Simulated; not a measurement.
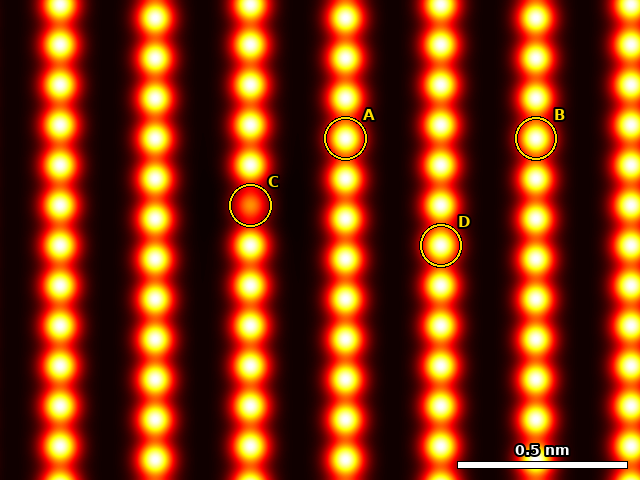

HAADF-like image of Y (P6_3/mmc, No. 194) along [310]. The image is simulated as a sum over atoms of Z^1.7, blurred by a 0.79 Å probe (no channelling). The probe carries 15 % of its weight in a tail 2.5 times as wide. The display is stretched by a gamma of 0.8; percentages refer to the linear signal.

The sample is 2 repeats (19.3 Å) thick. One point defect was put into the perfect crystal, without relaxing the atoms around it. Brightness is counted from the darkest point of the image. Host structure: the input geometry of an electronic-structure calculation (not necessarily at equilibrium); the starting structure was generated, so it need not be a known form of this composition.

### Which ringed column holds the defect, and does it scatter more or less than its equals?

C; it scatters less. The column holds 2 atoms (Y) through the sample, and one Y atom is missing, so its peak drops to about 50 % of that of its equals.

Time and hardware: a run of the calculation behind this (2 atoms in its input) took 74 s on 2 threads of Arm Neoverse V1, with a peak memory of 1.4 GiB. The host was shared, and the program was a development build.
